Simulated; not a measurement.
**TaSb2: one change and its effect**

System: TaSb2 (Pn-3m, 6 atoms in the cell).
Method of run A: DFT, PBE, plane waves, PAW, Ueff = 2 eV on Ta d, no spin polarisation.

The structure was made by swapping elements on the sites of another compound; it need not be a known phase. Text and figures count atoms from 1; the logs count them from 0 in places.

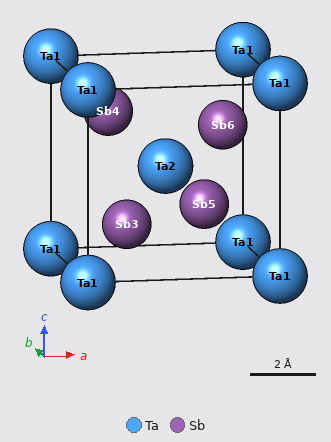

Fig. 1: The structure as given in the input (spheres-only view of the cell of the calculation, seen slightly off an axis; atoms are numbered from 1 in the order of the input).

Input file, run A:
```yaml
crystal:
  lattice:
    - [6.0549769157, 0.0, 0.0]
    - [0.0, 6.0549769157, 0.0]
    - [0.0, 0.0, 6.0549769157]
  atoms:
    - { symbol: Ta, position: [0.0, 0.0, 0.0] }
    - { symbol: Ta, position: [0.5, 0.5, 0.5] }
    - { symbol: Sb, position: [0.25, 0.25, 0.25] }
    - { symbol: Sb, position: [0.25, 0.75, 0.75] }
    - { symbol: Sb, position: [0.75, 0.75, 0.25] }
    - { symbol: Sb, position: [0.75, 0.25, 0.75] }
basis:
  ecutwfc: 420
kpoints:
  mp_grid: { grid: [6, 6, 6] }
hamiltonian:
  xc: pbe
  hubbard: { sites: [{ species: Ta, l: d, u_eff: 2.0 }], double_counting: fll }
scf:
  occupations: { method: gaussian, width: 0.1 }
output:
  forces: true
  eigenvalues: true
  stress: true
relax:
  adjacent_minimum: "off"
  f_tol: 0.01
  max_steps: 80
  cell: { stress_tol: 0.05 }
```

Launched with:
```bash
dft run input.yaml --threads 1 --pin off --max-ram 2560MiB --backend cpu --events-out ev --progress --plain --runs-dir out
```

Hardware: 1 thread of Arm Neoverse V2, 24 GiB of memory available, shared host.

Output, shortened to warnings, some set-up lines, iterations and results (run A):
```
Basis set: ecut = 420 eV, 4385 PW (Γ), exchange–correlation on 90×90×90 points (8 copies of the dense FFT grid, shifted against one another)
Symmetry: 48 space group operations
k-points: 20 of 216
Initial density: superposition of atomic densities (chi_scale 0.1, normalization cell, long waves of neutral atoms under a Hubbard term (reshape's long-wave potential 0.00 eV rms, cloud 3.09 Å wide))
[...]
SCF iter   1: F=—  HF=-45794.410344 eV  |F-HF|=—  |Δ(HF+E_count)|=         —  Δρ=5.00e-2  dr2=1.51e1  ethr=3.10e-3  ⟨swp⟩=6.6  Hψ=4113  notcnv=0
SCF iter   2: F=—  HF=-45792.702994 eV  |F-HF|=—  |Δ(HF+E_count)|=    1.71e0  Δρ=1.99e-2  dr2=1.03e0  ethr=3.10e-3  ⟨swp⟩=3.0  Hψ=1723  notcnv=0  defer=50
SCF iter   3: F=—  HF=-45792.475150 eV  |F-HF|=—  |Δ(HF+E_count)|=   2.28e-1  Δρ=1.11e-2  dr2=3.55e-1  ethr=1.20e-3  ⟨swp⟩=2.0  Hψ=1100  notcnv=0  defer=50
SCF iter   4: F=—  HF=-45792.387559 eV  |F-HF|=—  |Δ(HF+E_count)|=   8.76e-2  Δρ=2.29e-3  dr2=2.20e-2  ethr=4.12e-4  ⟨swp⟩=2.0  Hψ=1420  notcnv=0  defer=50
SCF iter   5: F=—  HF=-45792.389201 eV  |F-HF|=—  |Δ(HF+E_count)|=   1.64e-3  Δρ=6.67e-4  dr2=3.05e-3  ethr=2.56e-5  ⟨swp⟩=2.0  Hψ=1332  notcnv=0  defer=50
[... 28 lines ...]
SCF iter   3: F=—  HF=-45792.395079 eV  |F-HF|=—  |Δ(HF+E_count)|=   7.74e-5  Δρ=5.75e-7  dr2=8.47e-10  ethr=8.70e-11  ⟨swp⟩=2.0  Hψ=1331  notcnv=0
SCF iter   4: F=—  HF=-45792.395079 eV  |F-HF|=—  |Δ(HF+E_count)|=   8.21e-9  Δρ=1.99e-7  dr2=1.57e-10  ethr=1.00e-12  ⟨swp⟩=7.0  Hψ=4280  notcnv=0
SCF iter   5: F=-45792.395079 eV  HF=-45792.395079 eV  |F-HF|=2.18e-11  |Δ(HF+E_count)|=  1.31e-10  Δρ=9.67e-8  dr2=4.08e-11  ethr=1.00e-12  ⟨swp⟩=4.0  Hψ=3130  notcnv=0
SCF 4 converged in 5 iterations: F = -45792.395079 eV  dr2 = 4.08e-11
relax step   4: F+E_penalty+E_count = -45792.39507902 eV  Δ(F+E_penalty+E_count) = -5.038e-4 eV  max|allowed force component| = 1.561e-17 eV/Å  Δτ_max = 0.0000 Å  P = -0.017 …
basis re-selected at this cell: Δ(F+E_penalty+E_count) = -5.038e-4 eV, ΔP = -0.000 GPa vs the last step (what re-selecting the basis moved, of the pressure what is left beyond the Pulay correction that the steps carried, after the strain that the cell walked since its last selection, with what the …
SCF converged after 5 iterations
Free energy (F): -45792.395079 eV
Harris-Foulkes:  -45792.395079 eV  (|F-HF|=2.18e-11)
Internal energy: -45792.346967 eV  (E = F + TS)
E sigma→0 (E₀):  -45792.371023 eV
Entropy (-TS):   -0.048112 eV (-8.019 meV/atom)
Fermi energy:    6.614420 eV
--- Per-component energies (eV) ---
  E_band       = -1361.112908
  E_kinetic    = 1552.325458
  E_local      = -9926.651767  (includes V_loc(G=0)·N_el)
  E_nonlocal   = 1480.307933
  E_hartree    = 4261.146322
  E_xc         = -982.528484
  E_vxc        = -782.064298  (∫ρ·V_xc dr)
  E_hubbard    = 4.766798  (on-site DFT+U / exact-exchange correction)
  E_vhub       = 1.622463  (the Hubbard potential's part of the band-sum identity)
  E_paw        = -35097.346221  (= ΣΔE_a)
  E_vpaw       = -2208.945771  (= ΣTr[D̂ρ^β])
  E_aug_tail   = 0.000293  (compensation charges beyond the density's cutoff)
  E_ewald      = -7084.367299
  E_smearing   = -0.048112  (= −TS)
  E_closure    = -0.000000  (closes the sum)
  Σ components = -45792.395079   (vs F -45792.395079, Δ=0.00e0)
--- Forces (eV/Å), atoms counted from 1 ---
  atom   1  Ta     0.00000000     0.00000000    -0.00000000
  atom   2  Ta    -0.00000000    -0.00000000     0.00000000
  atom   3  Sb     0.00000000     0.00000000     0.00000000
  atom   4  Sb     0.00000000     0.00000000     0.00000000
  atom   5  Sb     0.00000000     0.00000000     0.00000000
  atom   6  Sb    -0.00000000    -0.00000000     0.00000000
  max |Σ_I F_I| component: 1.89e-28 eV/Å
--- Stress (GPa, compression-positive) ---
       -0.017044       0.000000      -0.000000
        0.000000      -0.017044      -0.000000
        0.000000      -0.000000      -0.017044
  P = ⅓ Tr σ = -0.0170 GPa (-0.170 kbar)
Occupation matrices written to [file]
--- Relaxed structure (3 steps of the walk, 2 accepted, 1 SCFs on fresh bases) ---
  F+E_penalty+E_count = -45792.39507902 eV   max|allowed force component| = 1.561e-17 eV/Å   (the final SCF, on the basis selected at the relaxed cell)
  cell:  # Å, volume = 224.6932 Å³
[...]
```

The input of run B differs as follows (lines with − go, lines with + come):
```diff
-  hubbard: { sites: [{ species: Ta, l: d, u_eff: 2.0 }], double_counting: fll }
```

How does run B compare with run A?

The total energies belong to different models, so their difference says nothing on which is more stable or more accurate. The volume per atom goes from 37.45 to 37.17 Å³. The number of SCF iterations is the same.

Output, shortened to warnings, some set-up lines, iterations and results (run B):
```
Basis set: ecut = 420 eV, 4385 PW (Γ), exchange–correlation on 90×90×90 points (8 copies of the dense FFT grid, shifted against one another)
Symmetry: 48 space group operations
k-points: 20 of 216
Initial density: superposition of atomic densities (neutral atoms: chi_scale 0, normalization atom), corrected by the library's trained network
[...]
SCF iter   1: F=—  HF=-45797.190147 eV  |F-HF|=—  |Δ(HF+E_count)|=         —  Δρ=4.40e-3  dr2=1.02e-1  ethr=1.77e-3  ⟨swp⟩=7.3  Hψ=4322  notcnv=0
SCF iter   2: F=—  HF=-45797.182096 eV  |F-HF|=—  |Δ(HF+E_count)|=   8.05e-3  Δρ=2.25e-3  dr2=2.27e-2  ethr=1.19e-4  ⟨swp⟩=1.0  Hψ=1200  notcnv=0
SCF iter   3: F=—  HF=-45797.180626 eV  |F-HF|=—  |Δ(HF+E_count)|=   1.47e-3  Δρ=4.05e-4  dr2=3.32e-4  ethr=2.64e-5  ⟨swp⟩=2.0  Hψ=1182  notcnv=0
SCF iter   4: F=—  HF=-45797.180895 eV  |F-HF|=—  |Δ(HF+E_count)|=   2.69e-4  Δρ=1.16e-4  dr2=6.65e-5  ethr=3.86e-7  ⟨swp⟩=2.0  Hψ=1280  notcnv=0
SCF iter   5: F=—  HF=-45797.180846 eV  |F-HF|=—  |Δ(HF+E_count)|=   4.89e-5  Δρ=4.03e-5  dr2=7.18e-6  ethr=7.73e-8  ⟨swp⟩=2.0  Hψ=1280  notcnv=0
[... 28 lines ...]
SCF iter   6: F=-45797.181611 eV  HF=-45797.181611 eV  |F-HF|=7.28e-12  |Δ(HF+E_count)|=  7.28e-12  Δρ=1.68e-8  dr2=1.10e-12  ethr=1.00e-12  ⟨swp⟩=1.0  Hψ=1040  notcnv=0
SCF iter   7: F=-45797.181611 eV  HF=-45797.181611 eV  |F-HF|=7.28e-12  |Δ(HF+E_count)|=  7.28e-12  Δρ=5.45e-9  dr2=1.03e-13  ethr=1.00e-12  ⟨swp⟩=1.0  Hψ=1040  notcnv=0
SCF iter   8: F=-45797.181611 eV  HF=-45797.181611 eV  |F-HF|=7.28e-12  |Δ(HF+E_count)|=  1.46e-11  Δρ=9.51e-10  dr2=1.96e-15  ethr=1.00e-12  ⟨swp⟩=2.0  Hψ=2290  notcnv=0
SCF 4 converged in 8 iterations: F = -45797.181611 eV  dr2 = 1.96e-15
relax step   4: F+E_penalty+E_count = -45797.18161125 eV  Δ(F+E_penalty+E_count) = -1.597e-4 eV  max|allowed force component| = 9.155e-18 eV/Å  Δτ_max = 0.0000 Å  P = -0.003 …
basis re-selected at this cell: Δ(F+E_penalty+E_count) = -1.597e-4 eV, ΔP = +0.000 GPa vs the last step (what re-selecting the basis moved, of the pressure what is left beyond the Pulay correction that the steps carried, after the strain that the cell walked since its last selection, with what the …
SCF converged after 8 iterations
Free energy (F): -45797.181611 eV
Harris-Foulkes:  -45797.181611 eV  (|F-HF|=7.28e-12)
Internal energy: -45797.134159 eV  (E = F + TS)
E sigma→0 (E₀):  -45797.157885 eV
Entropy (-TS):   -0.047452 eV (-7.909 meV/atom)
Fermi energy:    6.655537 eV
--- Per-component energies (eV) ---
  E_band       = -1353.858356
  E_kinetic    = 1553.656355
  E_local      = -9901.083364  (includes V_loc(G=0)·N_el)
  E_nonlocal   = 1480.872797
  E_hartree    = 4252.284913
  E_xc         = -982.851123
  E_vxc        = -782.503165  (∫ρ·V_xc dr)
  E_paw        = -35097.673387  (= ΣΔE_a)
  E_vpaw       = -2209.371086  (= ΣTr[D̂ρ^β])
  E_aug_tail   = 0.000279  (compensation charges beyond the density's cutoff)
  E_ewald      = -7102.340629
  E_smearing   = -0.047452  (= −TS)
  E_closure    = -0.000000  (closes the sum)
  Σ components = -45797.181611   (vs F -45797.181611, Δ=0.00e0)
--- Forces (eV/Å), atoms counted from 1 ---
  atom   1  Ta     0.00000000     0.00000000    -0.00000000
  atom   2  Ta     0.00000000     0.00000000     0.00000000
  atom   3  Sb     0.00000000     0.00000000     0.00000000
  atom   4  Sb    -0.00000000     0.00000000    -0.00000000
  atom   5  Sb    -0.00000000    -0.00000000    -0.00000000
  atom   6  Sb    -0.00000000     0.00000000    -0.00000000
  max |Σ_I F_I| component: 3.47e-18 eV/Å
--- Stress (GPa, compression-positive) ---
       -0.002538       0.000000       0.000000
        0.000000      -0.002538      -0.000000
        0.000000      -0.000000      -0.002538
  P = ⅓ Tr σ = -0.0025 GPa (-0.025 kbar)
--- Relaxed structure (3 steps of the walk, 2 accepted, 1 SCFs on fresh bases) ---
  F+E_penalty+E_count = -45797.18161125 eV   max|allowed force component| = 9.155e-18 eV/Å   (the final SCF, on the basis selected at the relaxed cell)
  cell:  # Å, volume = 222.9916 Å³
    - [6.0640511429421675, -6.419766481290786e-35, 1.2839532962581572e-34]
    - [-6.419766481290786e-35, 6.0640511429421675, 0.0]
    - [0.0, 0.0, 6.0640511429421675]
  atoms:
[...]
```

The two runs side by side:

| quantity | run A | run B |
| --- | --- | --- |
| outcome | converged | converged |
| free energy per atom (eV) | −7632.0658 | −7632.8636 |
| energy per atom, smearing taken to zero (eV) | −7632.0618 | −7632.8596 |
| gap on the mesh (eV) | 0.00 | 0.00 |
| pressure (GPa) | −0.02 | 0.00 |
| volume per atom (Å³) | 37.45 | 37.17 |
| largest force (eV/Å) | 0.000 | 0.000 |
| SCF iterations | 30 | 30 |
| irreducible k-points | 20 | 20 |
| wall time (shared host) | 58 s | 50 s |

For both runs: Spin–orbit coupling is left out, which matters for Ta.
